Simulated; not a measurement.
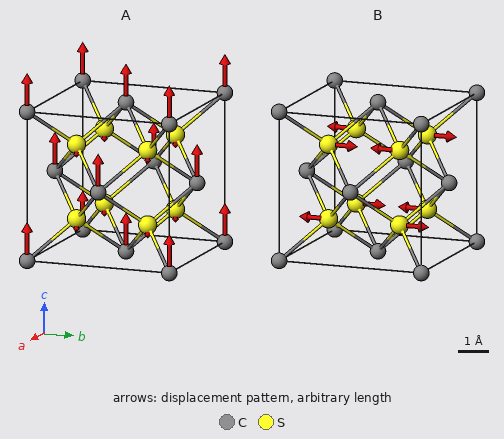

Modes of a crystal of CS2 (a generated structure) at a fixed volume, space group Fm-3m (No. 225), at the zone centre (one member of each degenerate set). The red arrows are the displacements of the atoms (eigenvector over the root of the mass), of arbitrary overall length and sign. A ball-and-stick model of the conventional cell (4 times the calculation's cell), seen slightly off an axis. Lengths and directions refer to the drawn axes.

The calculation used an electronic-structure code, DFT LDA, scalar-relativistic, plane waves, PAW.

The frequencies depend somewhat on the k-mesh and the smearing.

### Give the symmetry species and the selection rules of each.

A is T₁u, infrared-active by symmetry (427i cm⁻¹). B is T₂g, Raman-active by symmetry (134 cm⁻¹). The crystal has a centre of inversion, so no mode is both. In a metal the free carriers screen the infrared response.

The LDA phonon run behind this took 34 s of wall time on one thread (processor not recorded). The command was `dft run input.yaml --threads 1 --pin off --max-ram 1228MiB --backend cpu --events-out ev --progress --plain --runs-dir out`. The program was a development build.
